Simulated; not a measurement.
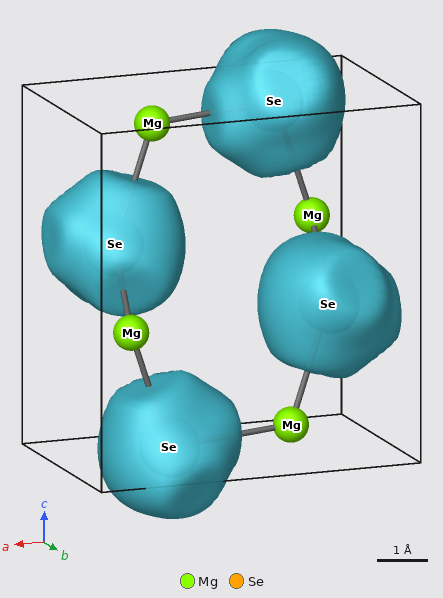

*MgSe. Isosurface of the electron localisation function at 0.7 (cyan), seen at an oblique angle. Only the valence region is drawn (cores and ρ < 0.01 e/Å³ removed). Sticks mark near contacts.*

Space group Pnma; a structure generated by program, which may or may not match a known phase.

All numbers below come from DFT r2SCAN, scalar-relativistic, plane waves, PAW.

What do the ELF domains correspond to?

Answer. The ELF exceeds this value in four regions wrapped around Se (the valence shell of each), counted in one cell of 8 atoms. Regions shared between cells count once.

Values along some short contacts:
Mg–Se (2.57 Å): the ELF peaks at about 0.85 in the valence shell of Se, 1.2 Å from its nucleus, and falls to about 0.05 next to Mg (an ionic contact with no shared pair). Mg–Se (2.65 Å): the ELF peaks at about 0.85 in the valence shell of Se, 1.3 Å from its nucleus, and falls to about 0.05 next to Mg; a largely ionic contact.

Does the calculation make it a metal, or give it a gap?

Answer. It is gapped, with a Kohn–Sham gap of 3.0 eV at the computed k-points, an upper bound to the gap of this method.

Time and hardware: the r2SCAN single point behind this (8 atoms in its input) took 87 s of wall time on 4 threads of Arm Neoverse V2, with a peak memory of 2.3 GiB. Command: `dft run input.yaml --threads 4 --pin off --max-ram 8192MiB --backend cpu --events-out ev --progress --plain --runs-dir out`. The host was shared, and the program was a development build.
